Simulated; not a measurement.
System: W.

```yaml
crystal:
  lattice:
    - [5.75850, 0.00000, 0.00000]
    - [0.00000, 5.75850, 0.00000]
    - [0.00000, 0.00000, 5.75850]
  atoms:
    - { symbol: W, position: [0.75000, 0.25000, 0.25000] }
    - { symbol: W, position: [0.25000, 0.75000, 0.25000] }
    - { symbol: W, position: [0.25000, 0.25000, 0.75000] }
    - { symbol: W, position: [0.75000, 0.75000, 0.75000] }
    - { symbol: W, position: [0.50000, 0.00000, 0.00000] }
    - { symbol: W, position: [0.00000, 0.50000, 0.00000] }
    - { symbol: W, position: [0.00000, 0.00000, 0.50000] }
    - { symbol: W, position: [0.50000, 0.50000, 0.50000] }
```

Space group Fd-3m; set up as W, diamond; a generated structure, not necessarily the stable one; a base cell at its own volume.

All numbers below come from an electronic-structure code, DFT, PBEsol, plane waves (420 eV) with PAW, scalar-relativistic.

What can the converged valence pseudo-density and electron localisation function tell about the bonding?

W–W (2.49 Å): ρ at the midpoint is about 0.69 e/Å³; the ELF reaches about 0.50 near the midpoint.

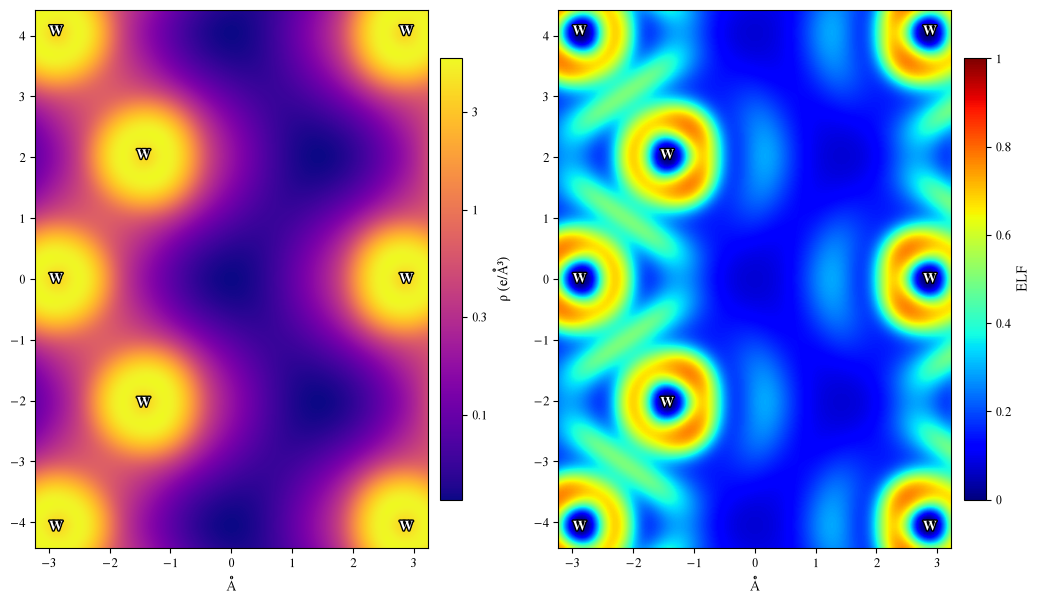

Computed valence pseudo-density and electron localisation function on the (011) plane of the conventional cell, in this order. 

In a PAW calculation such maps are meaningful between the atoms, not at the nuclei.

Timing: the PBEsol equation of state behind this (2 atoms in its input) took 1.6 s on 2 threads (processor not recorded). The program was a development build.
